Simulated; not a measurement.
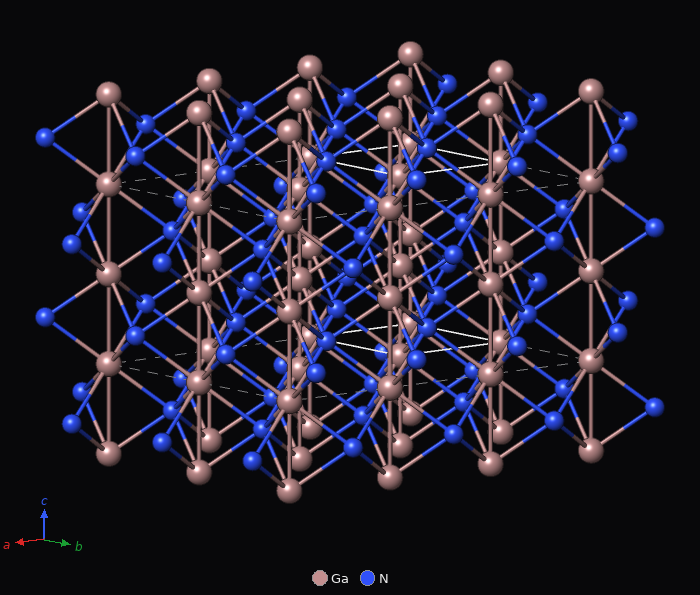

The compound is GaN (space group P6_3/mmc, No. 194), taken as the geometry relaxed with DFT, r2SCAN, PAW with the program's default frozen-core files, scalar-relativistic; the starting structure was generated, so it need not be a known form of this composition.

Bonds are taken as Ga–Ga below 2.7 Å and Ga–N below 2.4 Å; no other contact counts. The graph is simplified in the usual way: terminal and isolated atoms are pruned, two-connected atoms become edges.

Question: What kind of net remains, and which atoms are its nodes?

Answer: A binodal (6,8)-connected, three-periodic net: N is a 6-connected node; Ga is an 8-connected node, in the ratio 1:1.

Question: Is the net interpenetrated?

Answer: It is a single net, without interpenetration.

Question: How many nodes does the smallest cycle have?

Answer: Three.

Question: Give the point symbol of each node (shortest cycle at each angle).

Answer: N: 3^3.4^6.5^6; Ga: 3^6.4^12.5^6.6^4.

The run behind this (4 atoms in its input) took 64 s (wall time) on one thread of AMD EPYC 7R43 (Zen 3), with a peak memory of 0.56 GiB. The host was shared with other jobs. The program was a development build.
